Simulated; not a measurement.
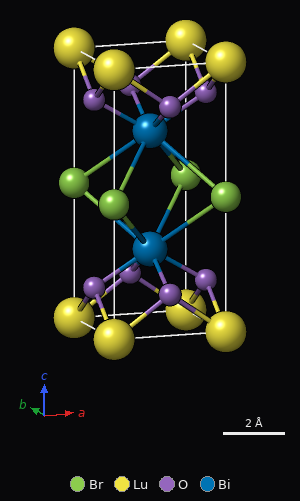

Starting frame of a dynamics run of an 8-atom cell of LuBi$_{2}$BrO$_{4}$. The picture is a ball-and-stick view of the simulation cell, seen slightly off an axis. Bonds to atoms that aren't drawn are left out.

The calculation used DFT, PAW plane waves, PBE.

Input file:
```yaml
crystal:
  lattice:
    - [3.919115, 0.0, 0.0]
    - [0.0, 3.919115, 0.0]
    - [0.0, 0.0, 9.078175]
  atoms:
    - { symbol: Br, position: [0.0, 0.0, 0.5] }
    - { symbol: Lu, position: [0.0, 0.0, 0.0] }
    - { symbol: O, position: [0.5, 0.0, 0.848] }
    - { symbol: O, position: [0.0, 0.5, 0.848] }
    - { symbol: O, position: [0.5, 0.0, 0.152] }
    - { symbol: O, position: [0.0, 0.5, 0.152] }
    - { symbol: Bi, position: [0.5, 0.5, 0.7193] }
    - { symbol: Bi, position: [0.5, 0.5, 0.2807] }
kpoints:
  mp_grid: { grid: [4, 4, 2] }
magnetization:
  spin_polarized: false
scf:
  occupations: { method: fermi_dirac, width: 0.15 }
hamiltonian:
  pseudopotentials: { kind: paw }
  xc: pbe
basis:
  ecutwfc: 420
md:
  timestep: 1.0
  n_steps: 60
  ensemble: nvt_langevin
  temperature: 300.0
  initial_velocities: maxwell_boltzmann
  seed: 360731
```

Command:
```bash
dft run input.yaml --threads 2 --pin off --max-ram 2560MiB --backend cpu --events-out ev --progress --plain --runs-dir out
```

> What does the trajectory do?

Over the second half the temperature averages 246 K (spread ±12 K). The potential energy still changes at the end, so equilibrium isn't shown. The potential energy in the second half lies on average 9.0 meV per atom above the first frame. Root-mean-square distances from the starting positions over the second half, with the common drift of all atoms taken out: Br 0.16 Å, O 0.08 Å, Bi 0.08 Å, Lu 0.04 Å. The run lasts only 60 fs, too short to tell vibration from diffusion.

Along the run (each row but the first and the last is the mean over the interval that it begins):

| time (fs) | potential energy (meV/atom) | T (K) |
| --- | --- | --- |
| 0.0 | 0.0 | 262 |
| 7.0 | 8.0 | 172 |
| 14.0 | 10.4 | 180 |
| 21.0 | 7.4 | 204 |
| 28.0 | 3.4 | 248 |
| 35.0 | 4.6 | 244 |
| 42.0 | 9.9 | 238 |
| 49.0 | 13.5 | 255 |
| 56.0 | 13.9 | 222 |

The paths of the atoms, magnified 3 times:

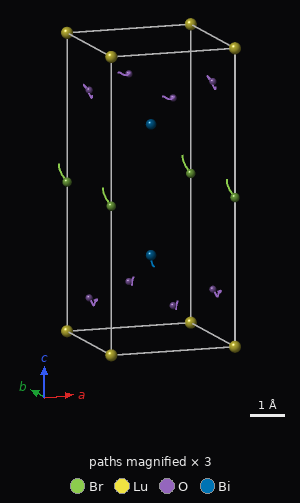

The run took roughly 10 core-minutes on a shared host.
